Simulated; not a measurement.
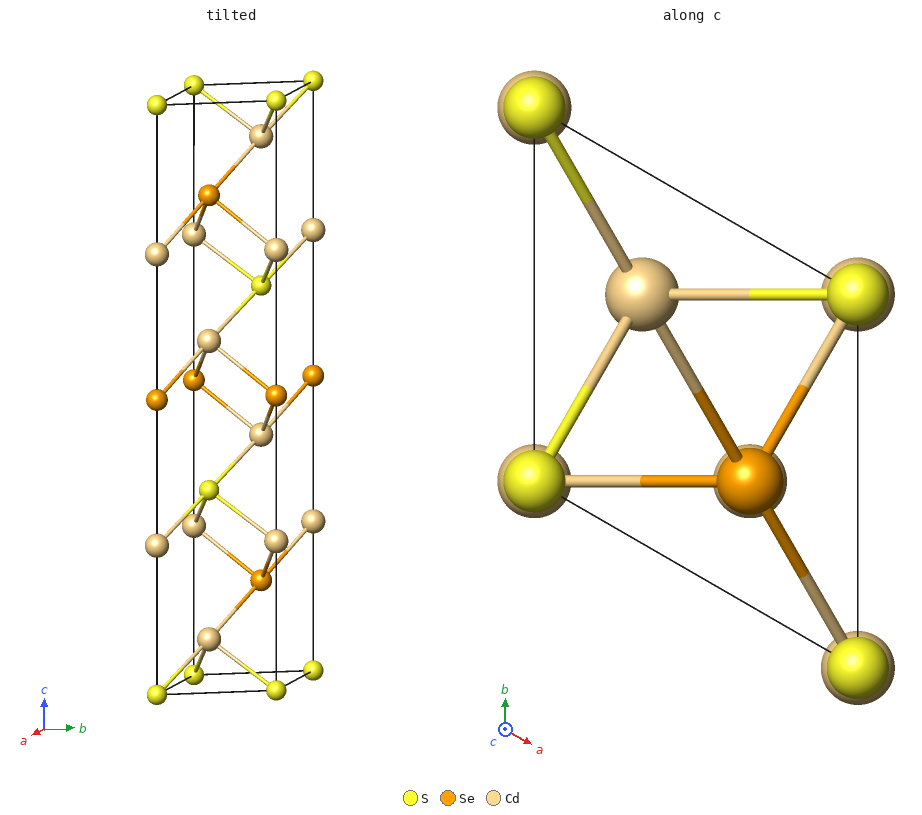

Structure drawing (ball-and-stick), viewed slightly off an axis and along the c axis. The frame is the conventional unit cell; atoms at its boundary are shown with their periodic copies.

Cd2SeS, space group R-3m (No. 166), a = 3.939 Å, b = 3.939 Å, c = 19.296 Å, α = 90.00°, β = 90.00°, γ = 120.00°. The structure was taken from a structure type filled with these elements by a generator (whether the compound takes this form wasn't checked). Earlier steps of the study may have refined or changed the cell and positions. A calculation with the program used it as input.

This one geometry was computed with an electronic-structure code (DFT, plane waves, PAW) at three levels of theory: r2SCAN, PBE and PBE with spin-orbit coupling. It was relaxed beforehand with r2SCAN.

Question: Which level gives the highest pressure at this volume, and what does that say about its equilibrium volume?

Answer: Highest: PBE (1.8 GPa) and PBE with spin-orbit coupling (1.7 GPa), which points to the largest equilibrium volume. Lowest, with the smallest volume: r2SCAN (0.0 GPa). Levels within 0.5 GPa of each other can't be told apart.

Question: How does the band gap change with the level of theory?

Answer: PBE: a metal; PBE with spin-orbit coupling: a metal; r2SCAN: a gap of 0.24 eV, indirect.

Question: Collect the results in a table.

Answer:
| level | cutoff (eV) | k-mesh of the run's cell | gap (eV) | pressure (GPa) |
| --- | --- | --- | --- | --- |
| r2SCAN | 500 | 8×8×8 | 0.24 | 0.0 |
| PBE | 420 | 8×8×8 | metal | 1.8 |
| PBE with spin-orbit coupling | 420 | 8×8×8 | metal | 1.7 |

Gaps are taken on the k-mesh, the band path or extra points of each run.

Run times: 3 timed runs behind this (inputs of 4 atoms) needed 21 to 73 s of wall time each, on 2 threads (processor not recorded). For example: PBE band structure, 21 s; r2SCAN single point, 32 s. Launch command: `dft run input.yaml --threads 2 --pin off --max-ram 2211MiB --backend cpu --events-out ev --progress --plain --runs-dir out`. The times give a sense of scale, and aren't a controlled comparison. The program was a development build.
